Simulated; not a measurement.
Consider LiLaO2.

```cif
data_structure
_symmetry_space_group_name_H-M 'P 1'
_symmetry_Int_Tables_number 1
_cell_length_a 3.6310
_cell_length_b 3.6310
_cell_length_c 15.1165
_cell_angle_alpha 90.000
_cell_angle_beta 90.000
_cell_angle_gamma 120.000
_cell_volume 172.60
loop_
_atom_site_label
_atom_site_type_symbol
_atom_site_fract_x
_atom_site_fract_y
_atom_site_fract_z
_atom_site_occupancy
Li1 Li 0.00000 0.00000 0.00000 1
Li2 Li 0.66667 0.33333 0.33333 1
Li3 Li 0.33333 0.66667 0.66667 1
La1 La 0.33333 0.66667 0.16667 1
La2 La 0.00000 0.00000 0.50000 1
La3 La 0.66667 0.33333 0.83333 1
O1 O 0.00000 0.00000 0.24764 1
O2 O 0.66667 0.33333 0.58097 1
O3 O 0.33333 0.66667 0.91431 1
O4 O 0.66667 0.33333 0.08569 1
O5 O 0.33333 0.66667 0.41903 1
O6 O 0.00000 0.00000 0.75236 1
```

Space group R-3m; started from the I-III-VI2 or I-V-VI2 ordering on rocksalt lattice prototype, which need not be the ambient phase.

Computed with DFT, PBE0, plane waves, PAW.

What can the converged valence pseudo-density and electron localisation function tell about the bonding?

La–O (2.43 Å): ρ is about 0.45 e/Å³ halfway; the ELF is about 0.20 at the midpoint (an ionic contact with no shared pair).
Li–O (2.46 Å): the density is about 0.14 e/Å³ at the midpoint; the ELF peaks at about 0.85 in the valence shell of O, 0.6 Å from its nucleus, and falls to about 0 next to Li (an ionic contact with no shared pair).

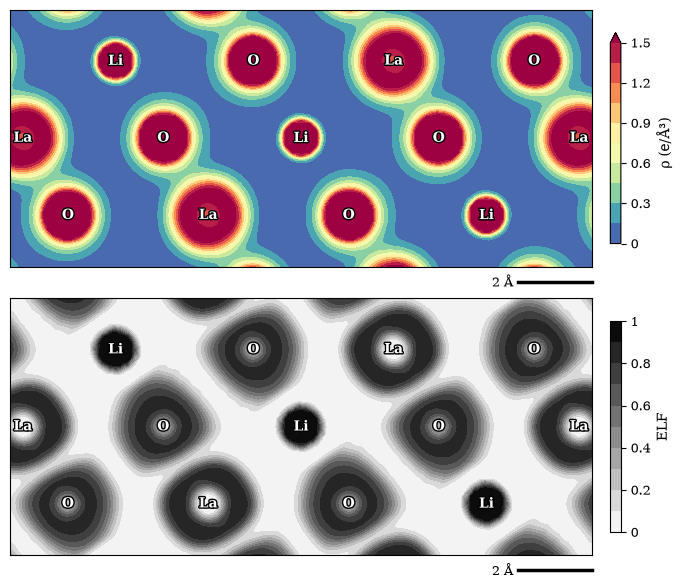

Computed valence pseudo-density and electron localisation function on the (110) plane of the conventional cell, in this order. 

The PBE0 single point behind this (4 atoms in its input) took 4.2 min of wall time on 2 threads of Arm Neoverse V1, with a peak memory of 1.8 GiB. Launch command: `dft run input.yaml --threads 2 --pin off --max-ram 2211MiB --backend cpu --events-out ev --progress --plain --runs-dir out`. The host was shared with other jobs. The program was a development build.
